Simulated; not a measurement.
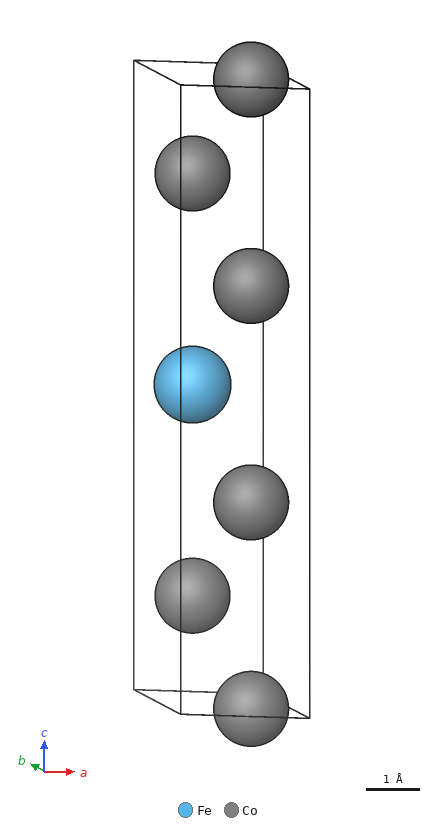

Shown here is a spheres-only view of the crystal, taken slightly off an axis. Atoms at the boundary of the conventional unit cell (the box) are drawn once for each face, edge or corner they touch. Cell: a = 2.50 Å, b = 2.50 Å, c = 12.26 Å, α = 90.00°, β = 90.00°, γ = 120.00°.

The model was built from a structure type filled with these elements by a generator (whether the compound takes this form wasn't checked). Earlier steps of the study, as a rule a relaxation of our own, may have changed the cell and positions, so they can lie some per cent off the listed ones. It went into a calculation with the program.

**In words:**

It has the composition FeCo5. Space group P-6m2 (No. 187), lattice primitive hexagonal. Content of the cell: 1 Fe, 5 Co (Z = 1). The Fe atoms are each bonded to six Fe and six Co in an anticuboctahedral arrangement (about 2.5 Å to Fe, 2.6 Å to Co). Co takes three kinds of site: 2h with twelve Co in an anticuboctahedral arrangement at about 2.5 Å; 1e with twelve Co in an anticuboctahedral arrangement at about 2.5 Å; 2i with nine Co and three Fe in an anticuboctahedral arrangement (about 2.5 Å to Co, 2.6 Å to Fe).

Calculation details: DFT PBE, scalar-relativistic, plane waves, PAW; E_cut = 420 eV, an 18×18×4 k-point mesh, Gaussian smearing of 0.1 eV, collinear spins.

**Which atoms carry magnetic moments in this run, and how do they order?**

The state reached is ferromagnetic. Sizes: Fe 2.5 μB and Co 1.7 μB; net moment 10.5 μB in the run's cell of 6 atoms.

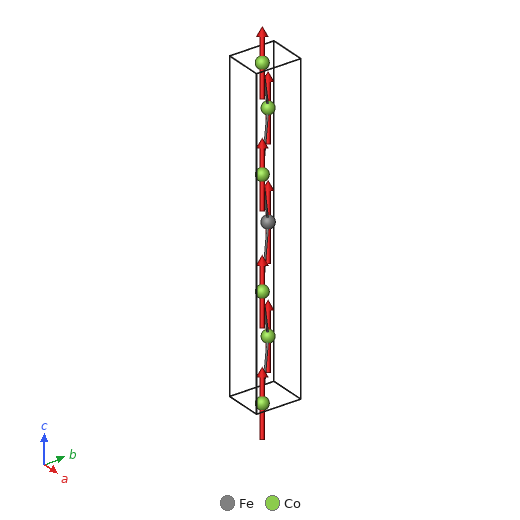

Site moments above 0.25 μB as arrows, small induced ones on non-metal atoms left out (red along the largest or up, blue against, purple across). The run's cell of 6 atoms is drawn.

**Is it conducting or gapped at this level?**

No gap: in this calculation bands cross the Fermi level.

**How are the electrons shared out in a Bader analysis?**

Fe +0.09 e; Co -0.05 to 0.00 e.

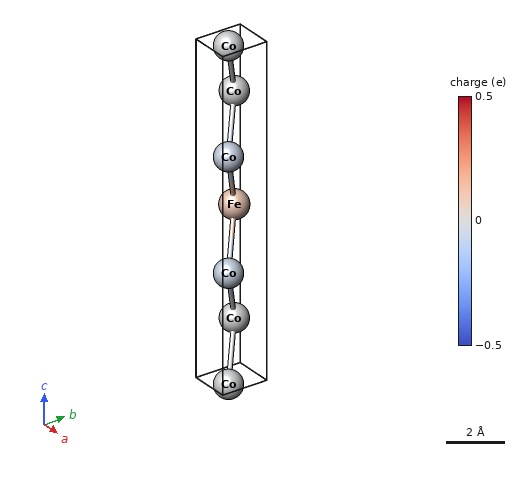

The atoms coloured by those charges. The run's cell of 6 atoms is drawn.

**Is this the optimised geometry for these settings?**

Yes. All forces vanish to within 0.01 eV/Å. The pressure is 0.0 GPa, close to zero.
